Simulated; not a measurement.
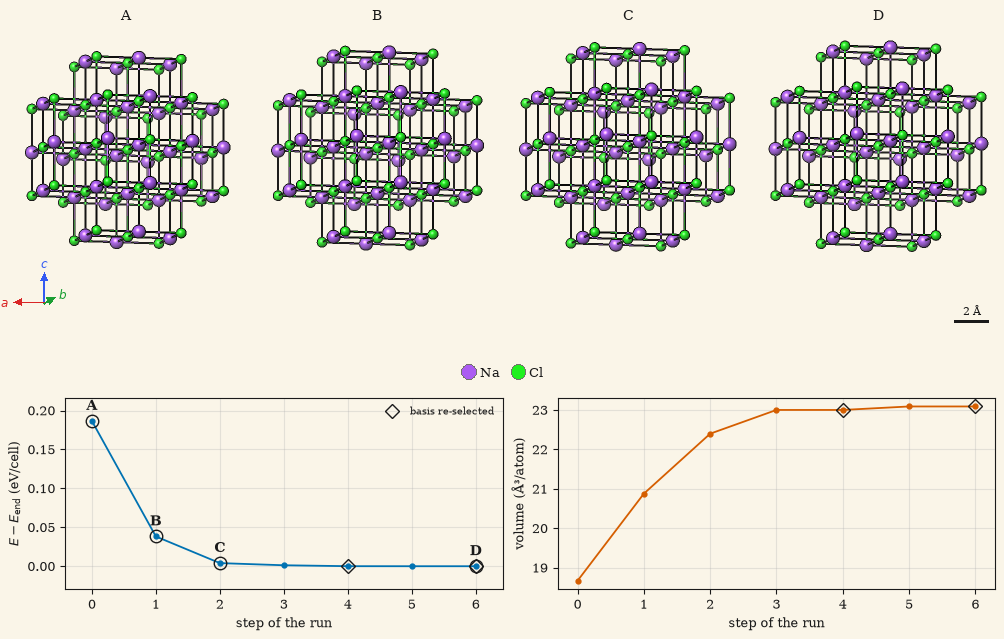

Frames of a relaxation of a crystal of NaCl (built on the rocksalt type), marked on the history of the run. A ball-and-stick model of the conventional cell (4 times the calculation's cell), seen from a free direction. Lengths and directions refer to the drawn axes.

These are results of DFT, PBE, plane waves, PAW, not measurements. (plane-wave cutoff 420 eV; k-point mesh 8 × 8 × 8; occupations fermi dirac; smearing width 0.02 eV; no spin polarisation; cell and atoms relaxed; force threshold 0.005 eV/Å)

Describe the path.

Answer. No atom moves by more than 0.005 Å relative to the cell. Cell: a = b = c 5.306 → 5.695 Å (+7.3 %). Volume +23.7 %. Near-neighbour distances that change, for instance: Cl–Na 2.653 → 2.848 Å. The space group stays Fm-3m (No. 225). The energy falls by 0.187 eV per cell of the calculation in 4 accepted moves (6 points after the start). All forces vanish by symmetry, so only the cell relaxes. The pressure goes from 8.24 to 0.01 GPa. At 2 points the geometry stayed and the basis and grid were re-selected for the new cell (energy shift of 1.2 meV per cell of the calculation at most each time). The run took of the order of 7 core-seconds on a shared host. Energy changes below include the shifts from bases selected anew. From step 0 to 1: volume +11.8 %, energy −0.148 eV per cell of the calculation. From step 1 to 2: volume +7.3 %, energy −34.2 meV per cell of the calculation. From step 2 to 6: volume +3.1 %, energy −4.0 meV per cell of the calculation.

```json
{"step": "0", "E − E(0), meV/atom": "0.00", "pressure, GPa": "8.24", "volume, Å³/atom": "18.670", "note": ""}
{"step": "1", "E − E(0), meV/atom": "-74.17", "pressure, GPa": "3.01", "volume, Å³/atom": "20.878", "note": ""}
{"step": "2", "E − E(0), meV/atom": "-91.28", "pressure, GPa": "0.73", "volume, Å³/atom": "22.400", "note": ""}
{"step": "3", "E − E(0), meV/atom": "-92.67", "pressure, GPa": "0.03", "volume, Å³/atom": "23.002", "note": ""}
{"step": "4", "E − E(0), meV/atom": "-93.25", "pressure, GPa": "0.10", "volume, Å³/atom": "23.002", "note": "same geometry, new basis"}
{"step": "5", "E − E(0), meV/atom": "-93.28", "pressure, GPa": "0.01", "volume, Å³/atom": "23.090", "note": ""}
{"step": "6", "E − E(0), meV/atom": "-93.29", "pressure, GPa": "0.01", "volume, Å³/atom": "23.090", "note": "same geometry, new basis"}
```
